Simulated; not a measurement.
System: Mo.

Computed with an electronic-structure code: a formula put on the sites of a structure type, uncorrected energy per atom over the elements' standard states (H N O F Cl as gases), plane-wave PAW DFT, cell and atoms relaxed at 0 K and 0 GPa, spin start parallel or as listed, metals to 4 meV/atom. Level: r2SCAN, no spin polarisation.

```tsv
setting	value
wave cutoff	500 eV
```

The names give the starting types; a cell can relax into another structure.

Describe the result: the energy above the element's standard state of each starting structure type. The cases: samarium (9R); beta-tungsten (A15); iodine type.

The lowest is iodine type, at 0.003 eV/atom; the next, beta-tungsten (A15), is 0.110 eV/atom higher.

```csv
starting structure type,energy above the element's standard state (eV/atom),volume per atom (Å³),final space group number
samarium (9R),0.490,15.94,166
beta-tungsten (A15),0.113,15.88,223
iodine type,0.003,15.64,229
```

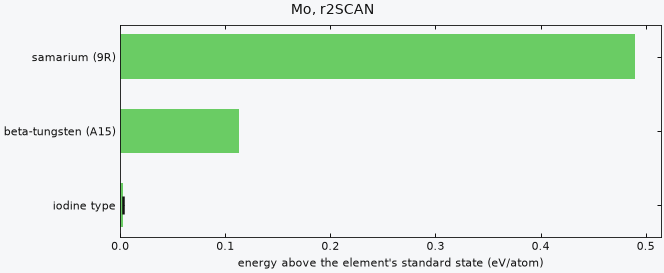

Run times: 3 timed runs behind this (r2SCAN cell relaxation) took 45 s to 3.5 min of wall time each, on 1 to 4 threads (processor not recorded). The program was a development build.
